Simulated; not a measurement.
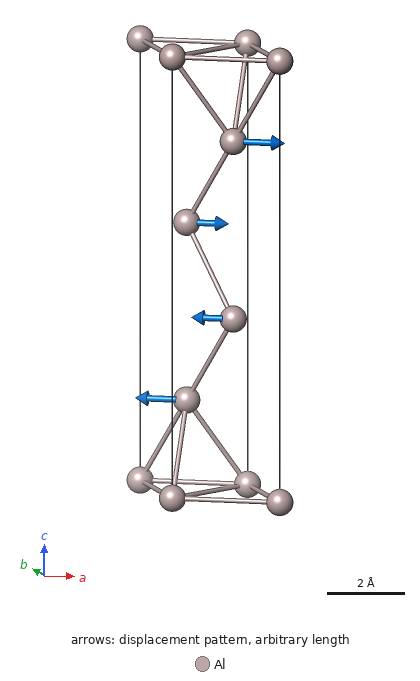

The lowest optical mode of crystalline Al (a generated structure), space group P-3m1 (No. 164), at the zone centre. The blue arrows are the displacements of the atoms (eigenvector over the root of the mass), of arbitrary overall length and sign. Style: ball-and-stick. Shown: the cell of the calculation, slightly off an axis.

These are results of an electronic-structure code, DFT PBE, scalar-relativistic, plane waves, PAW, not measurements. (plane-wave cutoff 420 eV; k-point mesh 18 × 18 × 4; occupations fermi dirac; smearing width 0.15 eV; no spin polarisation)

The frequencies depend somewhat on the k-mesh and the smearing.

Q: Is this crystal at a minimum with respect to the drawn distortion?

A: Yes: this softest mode has a real frequency, and so have all others here. That speaks for this wave vector alone: the rest of the zone isn't judged here. This is the E_g mode (doubly degenerate; one member of the set is drawn) at 2.29 THz, the lowest optical level, Raman-active by symmetry. All motion is along a; atoms of one kind move against one another, with no net shift of their sublattice.

Cost: the PBE phonon run behind this took 3.8 min (wall time) on one thread of Arm Neoverse V1, with a peak memory of 1.4 GiB. Command: `dft run input.yaml --threads 1 --pin off --max-ram 2048MiB --backend cpu --events-out ev --progress --plain --runs-dir out`. The host was shared with other jobs. The program was a development build.
